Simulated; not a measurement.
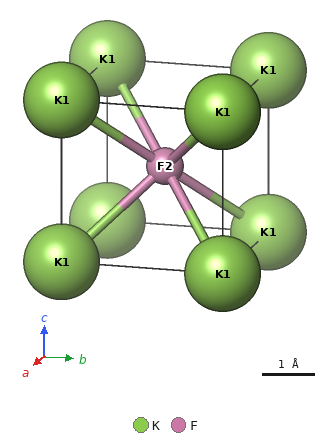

Fig. 1: The structure as given in the input (ball-and-stick view of the cell of the calculation, seen slightly off an axis; atoms are numbered from 1 in the order of the input). An atom can appear more than once, as a periodic image. Near neighbours in the periodic cell (some may lie outside the picture): K has 8 F at 2.82 Å; F has 8 K at 2.82 Å.

## KF: one change and its effect

System: KF (Pm-3m, 2 atoms in the cell).
Method of the first run: DFT, r2SCAN, plane waves, PAW, no spin polarisation.

The structure was built on a prototype by a generator. The geometry comes from this level: PBE. Text and figures count atoms from 1; the logs count them from 0 in places.

## Input file, the first run
```yaml
crystal:
  lattice:
    - [3.2587185843, 0.0, 0.0]
    - [0.0, 3.2587185843, 0.0]
    - [0.0, 0.0, 3.2587185843]
  atoms:
    - { symbol: K, position: [0.0, 0.0, 0.0] }
    - { symbol: F, position: [0.5, 0.5, 0.5] }
kpoints:
  mp_grid: { grid: [8, 8, 8] }
hamiltonian:
  xc: r2scan
scf:
  occupations: { method: fermi_dirac, width: 0.02 }
relax:
  f_tol: 0.005
  cell: {}
```

Launched with:
```bash
dft run input.yaml --threads 2 --pin off --max-ram 2211MiB --backend cpu --events-out ev --progress --plain --runs-dir out
```

Hardware: 2 threads of Arm Neoverse V1, 24 GiB of memory available, shared host.

## Output, shortened to warnings, some set-up lines, iterations and results (the first run)
```
Basis set: ecut = 500 eV, 895 PW (Γ), exchange–correlation on 96×96×96 points (64 copies of the dense FFT grid, shifted against one another)
Symmetry: 48 space group operations
k-points: 35 of 512
Initial density: superposition of atomic densities (neutral atoms: chi_scale 0, normalization atom), corrected by the library's trained network
[...]
SCF iter   1: F=—  HF=-2355.020610 eV  |F-HF|=—  |Δ(HF+E_count)|=         —  Δρ=6.96e-3  dr2=1.58e-2  dr2_τ=2.44e-2  ethr=1.77e-3  ⟨swp⟩=6.3  Hψ=2827  notcnv=0
SCF iter   2: F=—  HF=-2355.057861 eV  |F-HF|=—  |Δ(HF+E_count)|=   3.73e-2  Δρ=5.28e-3  dr2=3.59e-3  dr2_τ=7.65e-4  ethr=9.90e-5  ⟨swp⟩=2.9  Hψ=1132  notcnv=0
SCF iter   3: F=—  HF=-2355.056965 eV  |F-HF|=—  |Δ(HF+E_count)|=   8.96e-4  Δρ=1.48e-3  dr2=2.74e-4  dr2_τ=5.27e-5  ethr=2.24e-5  ⟨swp⟩=2.0  Hψ=797  notcnv=0
SCF iter   4: F=—  HF=-2355.056906 eV  |F-HF|=—  |Δ(HF+E_count)|=   5.86e-5  Δρ=2.39e-4  dr2=7.31e-6  dr2_τ=1.70e-6  ethr=1.71e-6  ⟨swp⟩=2.1  Hψ=756  notcnv=0
SCF iter   5: F=—  HF=-2355.056908 eV  |F-HF|=—  |Δ(HF+E_count)|=   2.00e-6  Δρ=7.10e-5  dr2=1.14e-6  dr2_τ=2.39e-7  ethr=4.57e-8  ⟨swp⟩=2.0  Hψ=700  notcnv=0
[... 27 lines ...]
SCF iter   4: F=—  HF=-2355.078642 eV  |F-HF|=—  |Δ(HF+E_count)|=   7.47e-8  Δρ=3.71e-6  dr2=9.85e-10  dr2_τ=1.45e-9  ethr=2.50e-9  ⟨swp⟩=2.0  Hψ=633  notcnv=0
SCF iter   5: F=—  HF=-2355.078642 eV  |F-HF|=—  |Δ(HF+E_count)|=   2.09e-9  Δρ=1.07e-6  dr2=5.63e-11  dr2_τ=1.24e-10  ethr=6.16e-12  ⟨swp⟩=2.0  Hψ=665  notcnv=0
SCF iter   6: F=-2355.078642 eV  HF=-2355.078642 eV  |F-HF|=9.09e-13  |Δ(HF+E_count)|=  1.82e-10  Δρ=7.21e-8  dr2=4.56e-13  dr2_τ=3.34e-13  ethr=1.00e-12  ⟨swp⟩=4.9  Hψ=1518  …
SCF 5 converged in 6 iterations: F = -2355.078642 eV  dr2 = 4.56e-13
relax step   5: F+E_penalty+E_count = -2355.07864215 eV  Δ(F+E_penalty+E_count) = +1.183e-3 eV  max|allowed force component| = 3.648e-30 eV/Å  Δτ_max = 0.0000 Å  P = +0.017 …
basis re-selected at this cell: Δ(F+E_penalty+E_count) = +1.183e-3 eV, ΔP = +0.020 GPa vs the last step (what re-selecting the basis moved, of the pressure what is left beyond the Pulay correction that the steps carried, after the strain that the cell walked since its last selection, with what the …
SCF converged after 6 iterations
Free energy (F): -2355.078642 eV
Harris-Foulkes:  -2355.078642 eV  (|F-HF|=9.09e-13)
Internal energy: -2355.078642 eV  (E = F + TS)
E sigma→0 (E₀):  -2355.078642 eV
Fermi energy:    6.607703 eV
--- Per-component energies (eV) ---
  E_band       = -116.592579
  E_kinetic    = 463.890956
  E_local      = -981.989167  (includes V_loc(G=0)·N_el)
  E_nonlocal   = 85.226206
  E_hartree    = 347.761372
  E_xc         = -214.812040
  E_vxc        = -304.844030  (∫ρ·V_xc dr)
  E_paw        = -990.669780  (= ΣΔE_a)
  E_vpaw       = -94.228993  (= ΣTr[D̂ρ^β])
  E_aug_tail   = 0.000936  (compensation charges beyond the density's cutoff)
  E_vtau       = 19.828767  (kinetic-family band-sum trace: ∫τ·v_τ [+ j·A + Jᵃ·Aᵃ] dr)
  E_ewald      = -1064.259548
  E_core_change = -0.227577  (= ΣΔE_core)
  E_smearing   = -0.000000  (= −TS)
  E_closure    = -0.000000  (closes the sum)
  Σ components = -2355.078642   (vs F -2355.078642, Δ=0.00e0)
--- Forces (eV/Å), atoms counted from 1 ---
  atom   1  K      0.00000000     0.00000000     0.00000000
  atom   2  F      0.00000000     0.00000000     0.00000000
  max |Σ_I F_I| component: 7.43e-30 eV/Å
--- Stress (GPa, compression-positive) ---
        0.016593       0.000000      -0.000000
        0.000000       0.016593       0.000000
       -0.000000      -0.000000       0.016593
  P = ⅓ Tr σ = 0.0166 GPa (0.166 kbar)
--- Relaxed structure (4 steps of the walk, 4 accepted, 1 SCFs on fresh bases) ---
  F+E_penalty+E_count = -2355.07864215 eV   max|allowed force component| = 3.648e-30 eV/Å   (the final SCF, on the basis selected at the relaxed cell)
  cell:  # Å, volume = 32.1232 Å³
    - [3.178870666591959, -6.66050772433919e-34, -2.6481536735324493e-34]
    - [-9.228414316855506e-34, 3.178870666591959, 0.0]
    - [2.4876595115001794e-34, 0.0, 3.178870666591959]
  atoms:
    - { symbol: K, position: [-2.9550418278931035e-35, 7.387604569734719e-36, -1.2312674282875799e-36] }
    - { symbol: F, position: [0.5, 0.5, 0.5] }
```

The second run used a changed input.

## The two runs side by side

| quantity | the first run | the second run |
| --- | --- | --- |
| outcome | converged | converged |
| free energy per atom (eV) | −1177.5393 | −1159.4711 |
| pressure (GPa) | 0.02 | −0.01 |
| volume per atom (Å³) | 16.06 | 16.03 |
| largest force (eV/Å) | 0.000 | 0.000 |
| SCF iterations | 27 | 36 |
| irreducible k-points | 35 | 35 |
| wall time (shared host) | 6.2 s | 3.6 s |

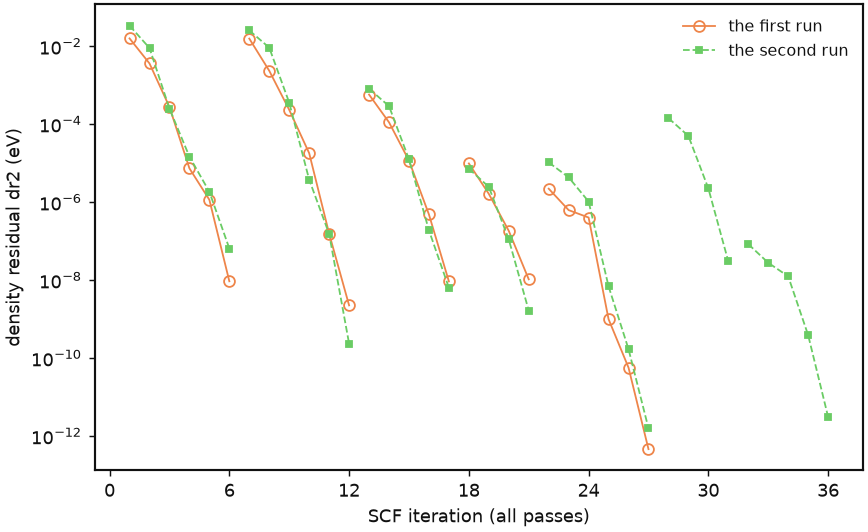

Fig. 2: Convergence of the two runs: density residual dr2 against the SCF iteration. A break in a curve parts two SCF passes. The first run takes 27 iterations in all, and the second run takes 36.

Which change of the input explains these differences?

The change (lines with − go, lines with + come):
```diff
-  xc: r2scan
+  xc: pbesol
```

The total energies belong to different methods, so their difference says nothing on which is more stable or more accurate. The volume per atom goes from 16.06 to 16.03 Å³. The functional changes from r2SCAN to PBEsol. The SCF takes 36 iterations over all geometry steps against 27. The default cutoff goes from 500 to 420 eV with the change. On the same kind of shared host the second run took about 0.58 times as long.

## Output, shortened to warnings, some set-up lines, iterations and results (the second run)
```
Basis set: ecut = 420 eV, 691 PW (Γ), exchange–correlation on 48×48×48 points (8 copies of the dense FFT grid, shifted against one another)
Symmetry: 48 space group operations
k-points: 35 of 512
Initial density: superposition of atomic densities (neutral atoms: chi_scale 0, normalization atom), corrected by the library's trained network
[...]
SCF iter   1: F=—  HF=-2318.931949 eV  |F-HF|=—  |Δ(HF+E_count)|=         —  Δρ=1.18e-2  dr2=3.36e-2  ethr=1.77e-3  ⟨swp⟩=6.3  Hψ=2756  notcnv=0
SCF iter   2: F=—  HF=-2318.923485 eV  |F-HF|=—  |Δ(HF+E_count)|=   8.46e-3  Δρ=6.70e-3  dr2=8.94e-3  ethr=2.10e-4  ⟨swp⟩=2.0  Hψ=1081  notcnv=0
SCF iter   3: F=—  HF=-2318.920971 eV  |F-HF|=—  |Δ(HF+E_count)|=   2.51e-3  Δρ=9.60e-4  dr2=2.49e-4  ethr=5.59e-5  ⟨swp⟩=2.0  Hψ=768  notcnv=0
SCF iter   4: F=—  HF=-2318.920965 eV  |F-HF|=—  |Δ(HF+E_count)|=   6.58e-6  Δρ=3.30e-4  dr2=1.46e-5  ethr=1.56e-6  ⟨swp⟩=2.3  Hψ=641  notcnv=0
SCF iter   5: F=—  HF=-2318.920900 eV  |F-HF|=—  |Δ(HF+E_count)|=   6.50e-5  Δρ=7.72e-5  dr2=1.83e-6  ethr=9.11e-8  ⟨swp⟩=2.0  Hψ=665  notcnv=0
[... 40 lines ...]
SCF iter   3: F=—  HF=-2318.942140 eV  |F-HF|=—  |Δ(HF+E_count)|=   3.31e-8  Δρ=9.65e-6  dr2=1.24e-8  ethr=1.73e-10  ⟨swp⟩=2.0  Hψ=629  notcnv=0
SCF iter   4: F=—  HF=-2318.942140 eV  |F-HF|=—  |Δ(HF+E_count)|=  6.90e-10  Δρ=1.50e-6  dr2=3.83e-10  ethr=7.73e-11  ⟨swp⟩=2.0  Hψ=665  notcnv=0
SCF iter   5: F=-2318.942140 eV  HF=-2318.942140 eV  |F-HF|=1.82e-11  |Δ(HF+E_count)|=    0.00e0  Δρ=1.96e-7  dr2=3.06e-12  ethr=1.00e-12  ⟨swp⟩=3.9  Hψ=1815  notcnv=0
SCF 7 converged in 5 iterations: F = -2318.942140 eV  dr2 = 3.06e-12
relax step   7: F+E_penalty+E_count = -2318.94213994 eV  Δ(F+E_penalty+E_count) = +4.903e-4 eV  max|allowed force component| = 3.846e-30 eV/Å  Δτ_max = 0.0000 Å  P = -0.011 …
basis re-selected at this cell: Δ(F+E_penalty+E_count) = +4.903e-4 eV, ΔP = -0.019 GPa vs the last step (what re-selecting the basis moved, of the pressure what is left beyond the Pulay correction that the steps carried, after the strain that the cell walked since its last selection, with what the …
SCF converged after 5 iterations
Free energy (F): -2318.942140 eV
Harris-Foulkes:  -2318.942140 eV  (|F-HF|=1.82e-11)
Internal energy: -2318.942140 eV  (E = F + TS)
E sigma→0 (E₀):  -2318.942140 eV
Fermi energy:    6.520316 eV
--- Per-component energies (eV) ---
  E_band       = -103.058706
  E_kinetic    = 461.264832
  E_local      = -977.944268  (includes V_loc(G=0)·N_el)
  E_nonlocal   = 87.217080
  E_hartree    = 344.054627
  E_xc         = -213.391824
  E_vxc        = -266.790133  (∫ρ·V_xc dr)
  E_paw        = -955.228990  (= ΣΔE_a)
  E_vpaw       = -94.917467  (= ΣTr[D̂ρ^β])
  E_aug_tail   = 0.002020  (compensation charges beyond the density's cutoff)
  E_ewald      = -1065.065943
  E_core_change = 0.150328  (= ΣΔE_core)
  E_smearing   = -0.000000  (= −TS)
  E_closure    = 0.000000  (closes the sum)
  Σ components = -2318.942140   (vs F -2318.942140, Δ=0.00e0)
--- Forces (eV/Å), atoms counted from 1 ---
  atom   1  K     -0.00000000     0.00000000     0.00000000
  atom   2  F      0.00000000     0.00000000     0.00000000
  max |Σ_I F_I| component: 7.03e-30 eV/Å
--- Stress (GPa, compression-positive) ---
       -0.010795       0.000000       0.000000
        0.000000      -0.010795      -0.000000
        0.000000      -0.000000      -0.010795
  P = ⅓ Tr σ = -0.0108 GPa (-0.108 kbar)
--- Relaxed structure (5 steps of the walk, 5 accepted, 2 SCFs on fresh bases) ---
  F+E_penalty+E_count = -2318.94213994 eV   max|allowed force component| = 3.846e-30 eV/Å   (the final SCF, on the basis selected at the relaxed cell)
  cell:  # Å, volume = 32.0503 Å³
    - [3.1764638428301186, -1.5924030139139252e-34, 3.851859888774472e-34]
    - [-1.9133913379784646e-34, 3.1764638428301186, 0.0]
    - [1.925929944387236e-34, 0.0, 3.1764638428301186]
  atoms:
    - { symbol: K, position: [-2.955041827878042e-35, 1.723774399611066e-35, -1.2312674282492255e-36] }
    - { symbol: F, position: [0.5, 0.5, 0.5] }
```
